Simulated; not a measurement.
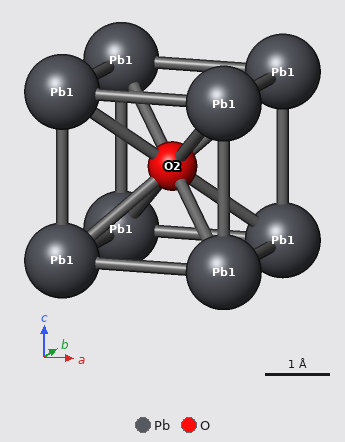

The input geometry (ball-and-stick view of the cell of the calculation, seen slightly off an axis; atoms are numbered from 1 in the order of the input). An atom can appear more than once, as a periodic image. Near neighbours in the periodic cell (some may lie outside the picture): Pb has 8 O at 2.35 Å and 6 Pb at 2.71 Å; O has 8 Pb at 2.35 Å.

**PbO: band-structure calculation**

The run: band-structure calculation of PbO (Pm-3m, 2 atoms in the cell). Method and program: DFT, PBE, PAW with the program's default frozen-core files, scalar-relativistic, no spin polarisation.

Its volume is 0.60 times that of the source entry. It belongs to a series of runs on one base structure; here: volume scaled by 0.6, PAW files. Figures and captions count atoms from 1; the log counts them from 0 in places.

**Output**
```
Engine: dft, aarch64-unknown-linux-gnu
Pseudopotentials: kind: paw
Pseudopotential: Pb, paw, valence charge 14, recommended cutoff 420 eV (normal), Pb.paw
Pseudopotential: O, paw, valence charge 6, recommended cutoff 420 eV (normal), O.paw
Functional definition: PBE
  parameter kappa = 0.804
  parameter beta = 0.06672455060314922
  exchange = pbe_x(kappa = kappa, mu = beta*pi^2/3)
  correlation = pbe_c(beta = beta)
Crystal: 2 atoms, lattice volume = 19.933 Å³
Basis set: ecut = 420 eV, 389 PW (Γ), exchange–correlation on 40×40×40 points (8 copies of the dense FFT grid, shifted against one another)
Bands: 14, of which v1, the nominal top of the filled ones, is band 10 counted from 1 (9 counted from 0)
Symmetry: 48 space group operations
Space group: Pm-3m (ITA 221), of the structure as read, at distance tolerance 2.7e-5 Å
k-points: 84 of 2197
Non-local potential: Pb, projectors of the file, l = 0: 2, l = 1: 2, l = 2: 2, l = 3: 2
Non-local potential: O, projectors of the file, l = 0: 2, l = 1: 2, l = 2: 1
PAW form: soft (Blöchl's): semilocal exchange-correlation on the pseudo side does not see the compensation charge
PAW one-centre angular grid: Pb, 590 points (default); XC on 64 Gauss nodes
PAW one-centre angular grid: O, 110 points (default); XC on 64 Gauss nodes
Initial density: superposition of atomic densities (neutral atoms: chi_scale 0, normalization atom), corrected by the library's trained network
Initial wavefunctions: pseudopotential atomic-orbital guess
Functional: x = pbe(κ = 0.804, μ = 0.2195149727645171), c = pbe(β = 0.06672455060314922)
SCF iter   1: F=—  HF=-12468.543821 eV  |F-HF|=—  |Δ(HF+E_count)|=         —  Δρ=1.76e-2  dr2=7.57e-2  ethr=1.77e-3  ⟨swp⟩=6.4  Hψ=7536  notcnv=0
preconditioner: auto → none  [insulator: Δε(μ)=0.196 eV  Ē_g=21.650 eV  σ=0.050 eV  W_gap=0.57  n_scr=6 (ndim 8)  ℏωp=37.2 eV  f_vac=0.000  D(μ)=0.13/eV (n_scr^D=0)  ε∞_Penn≈4.0]
SCF iter   2: F=—  HF=-12468.523930 eV  |F-HF|=—  |Δ(HF+E_count)|=   1.99e-2  Δρ=6.59e-3  dr2=1.17e-2  ethr=3.78e-4  ⟨swp⟩=2.7  Hψ=2349  notcnv=0
SCF iter   3: F=—  HF=-12468.520280 eV  |F-HF|=—  |Δ(HF+E_count)|=   3.65e-3  Δρ=1.05e-3  dr2=1.52e-4  ethr=5.86e-5  ⟨swp⟩=2.6  Hψ=1886  notcnv=0
SCF iter   4: F=—  HF=-12468.520218 eV  |F-HF|=—  |Δ(HF+E_count)|=   6.19e-5  Δρ=2.74e-4  dr2=1.24e-5  ethr=7.60e-7  ⟨swp⟩=2.1  Hψ=1982  notcnv=0
SCF iter   5: F=—  HF=-12468.520202 eV  |F-HF|=—  |Δ(HF+E_count)|=   1.61e-5  Δρ=7.44e-5  dr2=4.51e-7  ethr=6.22e-8  ⟨swp⟩=2.1  Hψ=1941  notcnv=0
SCF iter   6: F=—  HF=-12468.520202 eV  |F-HF|=—  |Δ(HF+E_count)|=   1.74e-7  Δρ=3.13e-5  dr2=1.35e-7  ethr=5.00e-10  ⟨swp⟩=13.1  Hψ=10574  notcnv=0
SCF iter   7: F=-12468.520202 eV  HF=-12468.520202 eV  |F-HF|=1.16e-8  |Δ(HF+E_count)|=   3.81e-8  Δρ=9.63e-6  dr2=1.30e-8  ethr=5.00e-10  ⟨swp⟩=8.3  Hψ=6868  notcnv=0
SCF 1 converged in 7 iterations: F = -12468.520202 eV  dr2 = 1.30e-8
  greatest PAW one-centre occupation: 0.985 electrons in one spin orbital (limit 2), on the Pb atom at site 0 (counted from 0), in its partial waves of l = 2
```

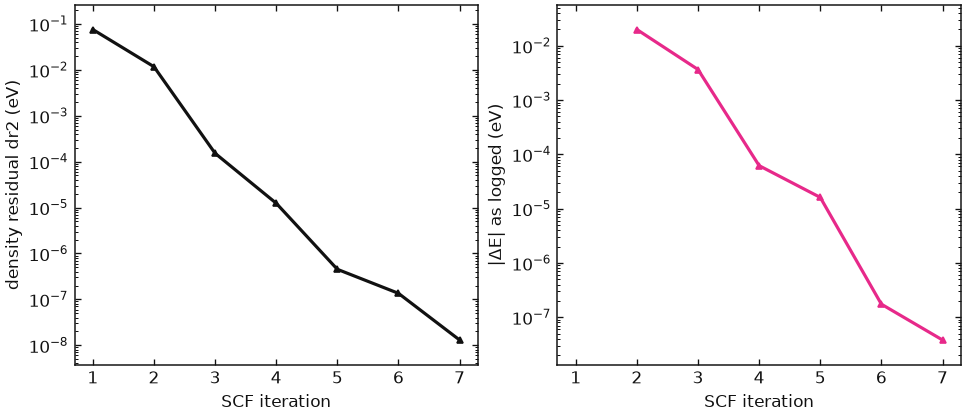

Convergence of the self-consistent field: density residual dr2 and size of the energy change against the SCF iteration. The residual falls at every step.

```
NSCF: frozen V_eff on 57 k-points
SCF converged after 7 iterations
Free energy (F): -12468.520202 eV
Harris-Foulkes:  -12468.520202 eV  (|F-HF|=1.16e-8)
Internal energy: -12468.519116 eV  (E = F + TS)
E sigma→0 (E₀):  -12468.519659 eV
Entropy (-TS):   -0.001086 eV (-0.543 meV/atom)
Fermi energy:    22.746148 eV
--- Per-component energies (eV) ---
  E_band       = 188.107875
  E_kinetic    = 488.044793
  E_local      = -676.388622  (includes V_loc(G=0)·N_el)
  E_nonlocal   = 401.328863
  E_hartree    = 291.023529
  E_xc         = -304.318574
  E_vxc        = -239.472420  (∫ρ·V_xc dr)
  E_paw        = -10562.530919  (= ΣΔE_a)
  E_vpaw       = -367.453804  (= ΣTr[D̂ρ^β])
  E_aug_tail   = 0.002539  (compensation charges beyond the density's cutoff)
  E_ewald      = -2105.680725
  E_smearing   = -0.001086  (= −TS)
  E_closure    = -0.000000  (closes the sum)
  Σ components = -12468.520202   (vs F -12468.520202, Δ=0.00e0)
--- Forces (eV/Å), atoms counted from 1 ---
  atom   1  Pb    -0.00000000     0.00000000     0.00000000
  atom   2  O      0.00000000    -0.00000000     0.00000000
  max |Σ_I F_I| component: 5.59e-30 eV/Å
--- Stress (GPa, compression-positive) ---
      158.088448       0.000000       0.000000
       -0.000000     158.088448       0.000000
       -0.000000       0.000000     158.088448
  P = ⅓ Tr σ = 158.0884 GPa (1580.884 kbar)
--- Band table (eV; the first three rows and the last of 84) ---
  k-point 0: bands = ["-0.2776", "3.2968", "3.2968", "5.6274", "5.6274", "5.6274", "14.2874", "17.7878", "17.7878", "17.7878", "33.6927", "33.6927", "35.3832", "35.3832"]
  k-point 1: bands = ["-0.1837", "3.3067", "3.3724", "5.5752", "5.5752", "5.6313", "13.8894", "17.8892", "17.8892", "18.1060", "32.8487", "33.5777", "35.2606", "35.2606"]
  k-point 2: bands = ["0.0883", "3.3342", "3.5786", "5.4338", "5.4338", "5.6423", "13.0096", "18.1717", "18.1717", "18.7854", "31.2193", "33.2615", "34.8708", "34.8708"]
  k-point 83: bands = ["3.1696", "3.7109", "3.7109", "4.3960", "6.2316", "6.2316", "17.4678", "17.8760", "17.8760", "21.0454", "22.2709", "22.2709", "24.4611", "40.1432"]
--- Löwdin populations: 2 sites ---
  site symbol       q [e]
     0     Pb     13.0066
     1      O      6.8282
  spilling = 0.008256 (of n_electrons = 20.000000)
```

**File dos.tsv**
```
# E-E_F[eV]	g_bin_mean(E)[states/eV]	N(E)
# format = dft-dos/2
# fermi_ev = 22.746148
# fermi_mp_grid = 13 13 13
# fermi_mp_shift = 0 0 0
# tetrahedron_fermi_ev = 22.632360
# g_bin_mean(E): the states in a bin one row spacing wide, centred on E, divided by that spacing. States that the method places at a single energy (under output.dos.method: tetrahedron, those of a tetrahedron whose four corners have one energy) are counted whole in the row whose bin holds that energy (on the edge of two bins, in the lower row). The sum of g_bin_mean over a run of rows, times the row spacing, is the number of states from half a spacing under the first of them to half a spacing over the last (a plain sum, not the trapezoid rule).
-14.000000	0.000000e0	1.200000e1
-13.800000	0.000000e0	1.200000e1
-13.600000	0.000000e0	1.200000e1
-13.400000	0.000000e0	1.200000e1
-13.200000	0.000000e0	1.200000e1
-13.000000	0.000000e0	1.200000e1
-12.800000	0.000000e0	1.200000e1
-12.600000	0.000000e0	1.200000e1
-12.400000	1.057554e-2	1.200000e1
-12.200000	2.304957e-1	1.202149e1
-12.000000	3.707835e-1	1.208421e1
-11.800000	4.447205e-1	1.216462e1
-11.600000	5.398592e-1	1.226320e1
-11.400000	6.310900e-1	1.237972e1
-11.200000	7.882051e-1	1.251918e1
-11.000000	1.166550e0	1.270270e1
-10.800000	1.344260e0	1.298787e1
-10.600000	8.135112e-1	1.319479e1
-10.400000	6.184619e-1	1.333271e1
-10.200000	5.015692e-1	1.344468e1
-10.000000	4.208272e-1	1.353577e1
-9.800000	3.478510e-1	1.361257e1
-9.600000	3.064292e-1	1.367720e1
-9.400000	2.422678e-1	1.373234e1
-9.200000	2.516146e-1	1.378031e1
-9.000000	2.540832e-1	1.383100e1
-8.800000	2.766096e-1	1.388305e1
-8.600000	2.890364e-1	1.394075e1
-8.400000	3.053469e-1	1.399972e1
-8.200000	3.303758e-1	1.406314e1
-8.000000	3.769840e-1	1.413296e1
-7.800000	4.350746e-1	1.421531e1
-7.600000	4.598896e-1	1.430408e1
-7.400000	5.388242e-1	1.440335e1
-7.200000	6.532570e-1	1.452100e1
-7.000000	7.572604e-1	1.466376e1
-6.800000	8.079536e-1	1.482081e1
-6.600000	7.356705e-1	1.497702e1
-6.400000	7.138030e-1	1.512164e1
-6.200000	6.242480e-1	1.525644e1
-6.000000	5.835784e-1	1.537578e1
-5.800000	5.599895e-1	1.549517e1
-5.600000	4.520163e-1	1.559281e1
-5.400000	4.237592e-1	1.567908e1
-5.200000	5.499875e-1	1.577544e1
-5.000000	6.167564e-1	1.588690e1
-4.800000	9.723815e-1	1.604045e1
-4.600000	1.217772e0	1.626654e1
-4.400000	1.343846e0	1.653077e1
-4.200000	1.304511e0	1.678952e1
-4.000000	1.528545e0	1.707152e1
-3.800000	1.637956e0	1.738580e1
-3.600000	1.927562e0	1.775595e1
-3.400000	1.187862e0	1.807994e1
-3.200000	5.496937e-1	1.824647e1
-3.000000	3.254567e-1	1.832038e1
-2.800000	3.683087e-1	1.838932e1
-2.600000	4.807224e-1	1.847280e1
-2.400000	5.445962e-1	1.857725e1
-2.200000	5.601018e-1	1.868713e1
-2.000000	5.370095e-1	1.879833e1
-1.800000	5.631336e-1	1.890705e1
-1.600000	5.791110e-1	1.902179e1
-1.400000	6.323614e-1	1.914162e1
-1.200000	7.512358e-1	1.927731e1
-1.000000	1.059972e0	1.944944e1
-0.800000	1.162990e0	1.971743e1
-0.600000	4.429283e-1	1.985377e1
-0.400000	2.928801e-1	1.992223e1
-0.200000	2.673784e-1	1.997883e1
0.000000	7.507840e-2	2.001317e1
0.200000	5.139207e-2	2.002203e1
0.400000	7.257606e-2	2.003495e1
0.600000	7.140809e-2	2.004908e1
0.800000	8.194014e-2	2.006439e1
1.000000	9.322192e-2	2.008189e1
1.200000	2.335490e-1	2.011635e1
1.400000	2.224911e-1	2.015966e1
1.600000	2.455694e-1	2.020670e1
1.800000	2.843444e-1	2.025980e1
2.000000	3.203391e-1	2.031952e1
2.200000	3.659599e-1	2.038813e1
2.400000	4.240338e-1	2.046669e1
2.600000	5.040890e-1	2.055906e1
2.800000	6.245965e-1	2.066887e1
3.000000	7.632554e-1	2.081395e1
3.200000	7.645734e-1	2.096526e1
3.400000	7.983465e-1	2.112052e1
3.600000	8.129256e-1	2.128356e1
3.800000	8.478790e-1	2.144796e1
4.000000	8.215823e-1	2.161761e1
4.200000	7.485447e-1	2.177533e1
4.400000	6.298398e-1	2.191460e1
4.600000	5.395900e-1	2.202914e1
4.800000	5.007236e-1	2.213223e1
5.000000	4.856948e-1	2.222998e1
5.200000	4.921259e-1	2.232789e1
5.400000	4.902231e-1	2.242698e1
5.600000	4.628056e-1	2.252187e1
5.800000	4.625685e-1	2.261436e1
6.000000	4.633480e-1	2.270691e1
6.200000	4.557490e-1	2.279955e1
6.400000	4.441215e-1	2.288831e1
6.600000	4.267555e-1	2.297708e1
6.800000	4.113435e-1	2.305984e1
7.000000	4.072123e-1	2.314171e1
7.200000	4.036876e-1	2.322320e1
7.400000	3.777388e-1	2.330114e1
7.600000	3.729213e-1	2.337597e1
7.800000	3.711518e-1	2.345037e1
8.000000	3.708194e-1	2.352447e1
```

**File rho_z.tsv**
```
# z_ang	rho[e/angstrom^3]
# format = dft-planar-average/11
# lattice	2.711381088	0.000000000	0.000000000
# lattice	0.000000000	2.711381088	0.000000000
# lattice	0.000000000	0.000000000	2.711381088
# sites	2
# site	82	0.000000000	0.000000000	0.000000000
# site	8	1.355690544	1.355690544	1.355690544
0.000000	1.558969e0
0.135569	1.486051e0
0.271138	1.296967e0
0.406707	1.059083e0
0.542276	8.427903e-1
0.677845	7.012806e-1
0.813414	6.691331e-1
0.948983	7.501084e-1
1.084552	8.939052e-1
1.220121	1.020294e0
1.355691	1.069076e0
1.491260	1.020294e0
1.626829	8.939052e-1
1.762398	7.501084e-1
1.897967	6.691331e-1
2.033536	7.012806e-1
2.169105	8.427903e-1
2.304674	1.059083e0
2.440243	1.296967e0
2.575812	1.486051e0
```

**File v_z.tsv**
```
# z_ang	v_es[eV]	v_tot[eV]
# format = dft-planar-average/11
# xc	pbe
# density_cutoff_ev	1680
# datasets	Pb=:simpson_from_first_knot:soft	O=:simpson_from_first_knot:soft
# lattice	2.711381088	0.000000000	0.000000000
# lattice	0.000000000	2.711381088	0.000000000
# lattice	0.000000000	0.000000000	2.711381088
# sites	2
# site	82	0.000000000	0.000000000	0.000000000
# site	8	1.355690544	1.355690544	1.355690544
0.000000	3.528443e0	-1.213333e1
0.135569	3.713107e0	-1.179714e1
0.271138	4.371004e0	-1.075973e1
0.406707	5.634114e0	-8.942534e0
0.542276	7.737970e0	-6.202541e0
0.677845	1.029873e1	-3.145919e0
0.813414	1.228643e1	-9.064483e-1
0.948983	1.358352e1	4.552878e-1
1.084552	1.389093e1	7.703270e-1
1.220121	1.349570e1	2.718382e-1
1.355691	1.328754e1	-4.854183e-2
1.491260	1.349570e1	2.718382e-1
1.626829	1.389093e1	7.703270e-1
1.762398	1.358352e1	4.552878e-1
1.897967	1.228643e1	-9.064483e-1
2.033536	1.029873e1	-3.145919e0
2.169105	7.737970e0	-6.202541e0
2.304674	5.634114e0	-8.942534e0
2.440243	4.371004e0	-1.075973e1
2.575812	3.713107e0	-1.179714e1
```

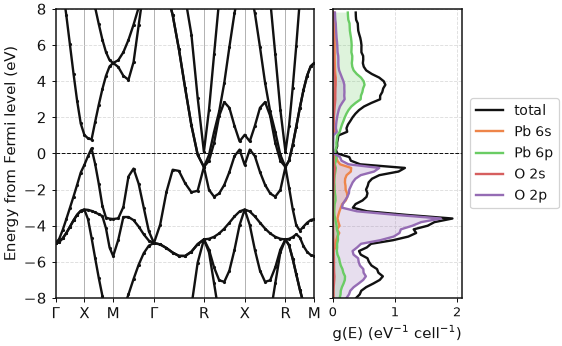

Band structure along Γ–X–M–Γ–R–X–R–M and density of states (projected on Löwdin-orthogonalised atomic shells), with energies from the Fermi level. Bands cross the Fermi level: a metal at this level of theory.

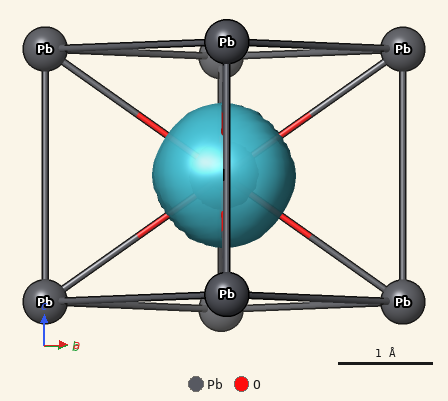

Isosurface of the ELF at 0.7 (cyan), seen at an oblique angle. Only the valence region is drawn (cores and ρ < 0.01 e/Å³ removed). Sticks mark near contacts. The outline is the cell set on symmetry axes. Profiles from the grid: Pb–O (2.35 Å): the ELF is about 0.20 at the midpoint (no shared pair; the contact is polar). Pb–Pb (2.71 Å): the ELF is about 0.20 at the midpoint (no localised pair between them). The plotted fields are those of the smooth pseudo-waves, so they aren't physical inside the PAW spheres.

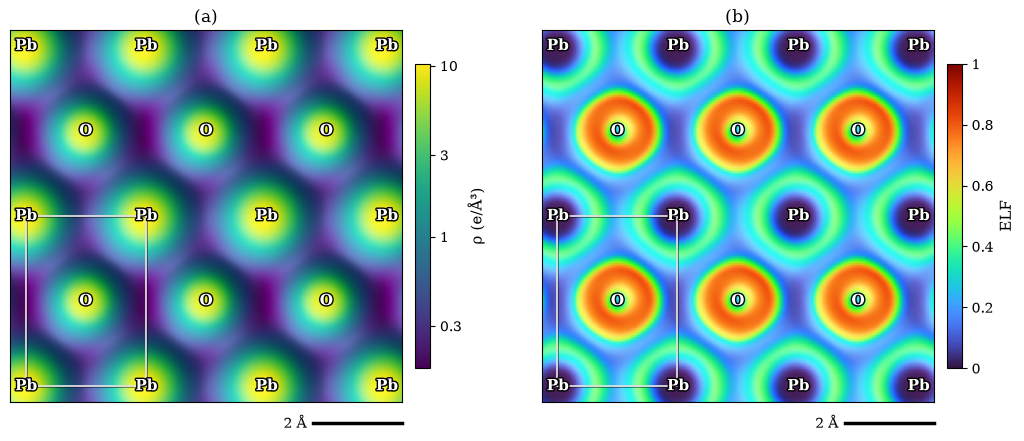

(a) valence pseudo-density; (b) electron localisation function on the (101) plane of the conventional cell. Pb–O (2.35 Å): the density is about 0.47 e/Å³ at the midpoint; the ELF is about 0.20 at the midpoint; a polar contact without a shared pair, in a metal. Pb–Pb (2.71 Å): the density is about 0.36 e/Å³ at the midpoint; the ELF is about 0.20 at the midpoint (no localised pair between them). Away from the nuclei the density in this plane falls to 0.17 e/Å³ at its lowest.

The run was set up as follows.

**Input**
```yaml
crystal:
  lattice:
    - [2.711381088, 0.0, 0.0]
    - [0.0, 2.711381088, 0.0]
    - [0.0, 0.0, 2.711381088]
  atoms:
    - { symbol: Pb, position: [0.0, 0.0, 0.0] }
    - { symbol: O, position: [0.5, 0.5, 0.5] }
kpoints:
  mp_grid: { grid: [13, 13, 13] }
  band_path:
    path:
      - [0.0, 0.0, 0.0]
      - [0.0, 0.5, 0.0]
      - [0.5, 0.5, 0.0]
      - [0.0, 0.0, 0.0]
      - [0.5, 0.5, 0.5]
      - [0.0, 0.5, 0.0]
      - [0.5, 0.5, 0.5]
      - [0.5, 0.5, 0.0]
    npoints: 8
scf:
  occupations: { method: fermi_dirac, width: 0.05 }
hamiltonian:
  xc: pbe
  pseudopotentials: { kind: paw }
output:
  forces: true
  stress: true
  eigenvalues: true
  populations: true
  dos: { projected: true, de: 0.2, e_range: [-14, 8] }
  write_density: true
  write_potential: true
  elf: true
  volumetric_format: npy
```

Launch command:
```bash
dft run input.yaml --threads 1 --pin off --max-ram 2048MiB --backend cpu --events-out ev --progress --plain --runs-dir out
```

**Key numbers**

```csv
quantity,value
outcome,converged
space group (tolerance 0.01 Å),Pm-3m (221)
electrons treated,20
free energy,−12468.5202 eV
Fermi energy,22.746 eV
pressure,158.09 GPa
electronic character,metal
largest force (length of the vector),under 0.001 eV/Å
hardware,"1 thread of Arm Neoverse V1, 24 GiB of memory available, shared host"
wall time,3.2 s
peak memory,0.29 GiB
```

**Notes**

Spin–orbit coupling is left out, which matters for Pb. The cell is under a pressure of 158 GPa at this level, so it is not at its volume of zero pressure.
